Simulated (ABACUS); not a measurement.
## Converge calculation of Ge (part 2 of 2)

Continued. System: Ge (P-1, 1 atom in the cell). Method: Kohn-Sham DFT of a periodic cell, PBEsol, PseudoDojo NC SR 0.5 PBE standard, no spin polarisation (ABACUS 3.10.1); cutoff 1074.85 eV, 1×1×1 k-mesh, fermi-dirac of 0.1 eV. The structure was built on a prototype by a generator; it need not be a known phase. It belongs to a series of runs on one base structure; here: mesh = 1. The settings are looser than a standard set-up, so the numbers are not reference values.

Geometry of the input (Å; fractional positions):
```
-1.5982  1.6239  1.8444
1.6394  -1.6068  1.8652
1.5970  1.6056  -1.8298
Ge 0.4967  0.4857  -0.0148
```

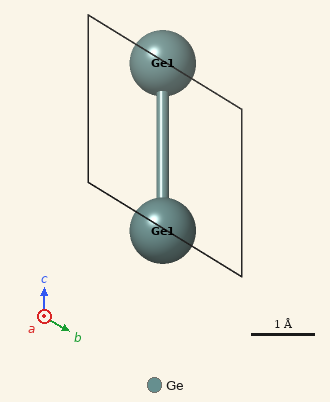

Fig. 1: The structure (ball-and-stick view of the cell of the calculation, along the a axis; atoms are numbered from 1 in the order of the input). An atom can appear more than once, as a periodic image.

Output, continued
```
----------------------------------------------------------

 PW ALGORITHM --------------- ION=   1  ELEC=   2--------------------------------

 Density error is 0.214158828488
                          Error Threshold = 0.000971291430979
----------------------------------------------------------
     Energy           Rydberg                 eV
----------------------------------------------------------
 E_KohnSham     -177.2661198322      -2411.8292920682
 E_Harris       -176.9842601782      -2407.9943947378
 E_Fermi        1.5227492776         20.7180668006
----------------------------------------------------------

 PW ALGORITHM --------------- ION=   1  ELEC=   3--------------------------------

 Density error is 0.0112022760915
                          Error Threshold = 0.000971291430979
----------------------------------------------------------
     Energy           Rydberg                 eV
----------------------------------------------------------
 E_KohnSham     -177.2862067185      -2412.1025881770
 E_Harris       -177.2339158872      -2411.3911349185
 E_Fermi        1.5255469815         20.7561315156
----------------------------------------------------------

 PW ALGORITHM --------------- ION=   1  ELEC=   4--------------------------------

 Density error is 0.00260200045046
                          Error Threshold = 8.00162577961e-05
----------------------------------------------------------
     Energy           Rydberg                 eV
----------------------------------------------------------
 E_KohnSham     -177.2871661675      -2412.1156421502
 E_Harris       -177.2453651363      -2411.5469099441
 E_Fermi        1.5267208534         20.7721028620
----------------------------------------------------------

 PW ALGORITHM --------------- ION=   1  ELEC=   5--------------------------------

 Density error is 0.000453958211216
                          Error Threshold = 1.85857175033e-05
----------------------------------------------------------
     Energy           Rydberg                 eV
----------------------------------------------------------
 E_KohnSham     -177.2874655681      -2412.1197157045
 E_Harris       -177.2608969766      -2411.7582314725
 E_Fermi        1.5274788061         20.7824153376
----------------------------------------------------------

 PW ALGORITHM --------------- ION=   1  ELEC=   6--------------------------------

 Density error is 7.3589565595e-06
                          Error Threshold = 3.24255865154e-06
----------------------------------------------------------
     Energy           Rydberg                 eV
----------------------------------------------------------
 E_KohnSham     -177.2875023725      -2412.1202164552
 E_Harris       -177.2823887351      -2412.0506418490
 E_Fermi        1.5278645413         20.7876635335
----------------------------------------------------------

 PW ALGORITHM --------------- ION=   1  ELEC=   7--------------------------------

 Density error is 7.69296944369e-06
                          Error Threshold = 5.2563975425e-08
----------------------------------------------------------
     Energy           Rydberg                 eV
----------------------------------------------------------
 E_KohnSham     -177.2875054685      -2412.1202585776
 E_Harris       -177.2860430201      -2412.1003609468
 E_Fermi        1.5278272370         20.7871559829
----------------------------------------------------------

 PW ALGORITHM --------------- ION=   1  ELEC=   8--------------------------------

 Density error is 9.63267857971e-07
                          Error Threshold = 5.2563975425e-08
----------------------------------------------------------
     Energy           Rydberg                 eV
----------------------------------------------------------
 E_KohnSham     -177.2875061825      -2412.1202682924
 E_Harris       -177.2891257386      -2412.1423034838
 E_Fermi        1.5278039602         20.7868392851
----------------------------------------------------------

 PW ALGORITHM --------------- ION=   1  ELEC=   9--------------------------------

 Density error is 1.78446165678e-07
                          Error Threshold = 6.8804846998e-09
----------------------------------------------------------
     Energy           Rydberg                 eV
----------------------------------------------------------
 E_KohnSham     -177.2875062683      -2412.1202694591
 E_Harris       -177.2884112963      -2412.1325829968
 E_Fermi        1.5277842670         20.7865713464
----------------------------------------------------------

 PW ALGORITHM --------------- ION=   1  ELEC=  10--------------------------------

 Density error is 4.72127837975e-08
                          Error Threshold = 1.27461546913e-09
----------------------------------------------------------
     Energy           Rydberg                 eV
----------------------------------------------------------
 E_KohnSham     -177.2875062732      -2412.1202695258
 E_Harris       -177.2879563142      -2412.1263926480
 E_Fermi        1.5277811400         20.7865288005
----------------------------------------------------------

 PW ALGORITHM --------------- ION=   1  ELEC=  11--------------------------------

 Density error is 4.50316778452e-09
                          Error Threshold = 3.37234169982e-10
----------------------------------------------------------
     Energy           Rydberg                 eV
----------------------------------------------------------
 E_KohnSham     -177.2875062768      -2412.1202695747
 E_KS(sigma->0) -177.2763710152      -2411.9687665688
 E_Harris       -177.2873357198      -2412.1179490282
 E_band         -5.5310330664        -75.2535655299
 E_one_elec     -68.5627582593       -932.8441829236
 E_Hartree      46.0393848501        626.3979663756
 E_xc           -43.2382593587       -588.2866988795
 E_Ewald        -111.5036029857      -1517.0843481354
 E_entropy(-TS) -0.0222705231        -0.3030060119
 E_descf        0.0000000000         0.0000000000
 E_exx          0.0000000000         0.0000000000
 E_Fermi        1.5277750144         20.7864454579
----------------------------------------------------------

 charge density convergence is achieved
 final etot is -2412.1202696 eV
 EFERMI = 20.786445458 eV

 STATE ENERGY(eV) AND OCCUPATIONS    NSPIN == 1
 1/1 kpoint (Cartesian) = 0.0000 0.0000 0.0000 (388 pws)
       1       -11.8650        2.00000
       2       -11.8169        2.00000
       3       -11.3895        2.00000
       4       -11.2865        2.00000
       5       -11.1774        2.00000
       6      -0.885078        2.00000
       7        20.7257        1.29490
       8        20.8851       0.543069
       9        21.0293       0.162029
      10        25.9369    8.56706e-23
      11        25.9696    6.17624e-23

------------------------------------------------------------------------------------------
 TOTAL-FORCE (eV/Angstrom)
------------------------------------------------------------------------------------------
                       Ge1         0.0000000000         0.0000000000         0.0000000000
------------------------------------------------------------------------------------------

----------------------------------------------------------------
 TOTAL-STRESS (KBAR)
----------------------------------------------------------------
      1109.0917591945       -78.8351787157      1192.8550220580
       -78.8351787157       769.7040684708       454.8791933155
      1192.8550220580       454.8791933155      1178.3313550622
----------------------------------------------------------------
 TOTAL-PRESSURE: 1019.042394 KBAR

 --------------------------------------------
 !FINAL_ETOT_IS -2412.1202695747156213 eV
 --------------------------------------------
```

Standard output
```
ABACUS v3.10.1

               Atomic-orbital Based Ab-initio Computation at UStc

 dft_functional readin is: pbesol
 dft_functional in pseudopot file is: PBE
 Please make sure this is what you need

%%%%%%%%%%%%%%%%%%%%%%%%%%%%%%%%%%%%%%%%%%%%%%%%%%%%%%%%%%%%%%%%%%%%%%%%%%%%%%%%%%%%%%%%%%%%%%%%%%%%%%%%%
 Warning: the number of valence electrons in pseudopotential > 4 for Ge: [Ar] 3d10 4s2 4p2
 Pseudopotentials with additional electrons can yield (more) accurate outcomes, but may be less efficient.
 If you're confident that your chosen pseudopotential is appropriate, you can safely ignore this warning.
%%%%%%%%%%%%%%%%%%%%%%%%%%%%%%%%%%%%%%%%%%%%%%%%%%%%%%%%%%%%%%%%%%%%%%%%%%%%%%%%%%%%%%%%%%%%%%%%%%%%%%%%%

 UNIFORM GRID DIM        : 32 * 32 * 32
 UNIFORM GRID DIM(BIG)   : 32 * 32 * 32
 ---------------------------------------------------------
 Self-consistent calculations for electrons
 ---------------------------------------------------------
 SPIN    KPOINTS         PROCESSORS  THREADS
 1       1               4           4
 ---------------------------------------------------------
 Use plane wave basis
 ---------------------------------------------------------
 ELEMENT NATOM       XC
 Ge      1
 ---------------------------------------------------------
 Initial plane wave basis and FFT box
 ---------------------------------------------------------
 -------------------------------------------
 SELF-CONSISTENT :
 -------------------------------------------
 START CHARGE      : atomic
 ITER       ETOT/eV          EDIFF/eV         DRHO     TIME/s
 DA1     -2.41174230e+03   0.00000000e+00   1.3598e-01   0.01
 DA2     -2.41182929e+03  -8.69967329e-02   2.1416e-01   0.01
 DA3     -2.41210259e+03  -2.73296109e-01   1.1202e-02   0.01
 DA4     -2.41211564e+03  -1.30539732e-02   2.6020e-03   0.01
 DA5     -2.41211972e+03  -4.07355433e-03   4.5396e-04   0.01
 DA6     -2.41212022e+03  -5.00750680e-04   7.3590e-06   0.01
 DA7     -2.41212026e+03  -4.21224162e-05   7.6930e-06   0.01
 DA8     -2.41212027e+03  -9.71484862e-06   9.6327e-07   0.01
 DA9     -2.41212027e+03  -1.16669869e-06   1.7845e-07   0.01
 DA10    -2.41212027e+03  -6.66878648e-08   4.7213e-08   0.01
 DA11    -2.41212027e+03  -4.88808457e-08   4.5032e-09   0.01
----------------------------------------------------------------
 TOTAL-STRESS (KBAR)
----------------------------------------------------------------
      1109.0917591945       -78.8351787157      1192.8550220580
       -78.8351787157       769.7040684708       454.8791933155
      1192.8550220580       454.8791933155      1178.3313550622
----------------------------------------------------------------
 TOTAL-PRESSURE: 1019.042394 KBAR
```

Hardware: 4 MPI ranks of Intel Xeon 6975P-C (Granite Rapids). The host was shared with other jobs.
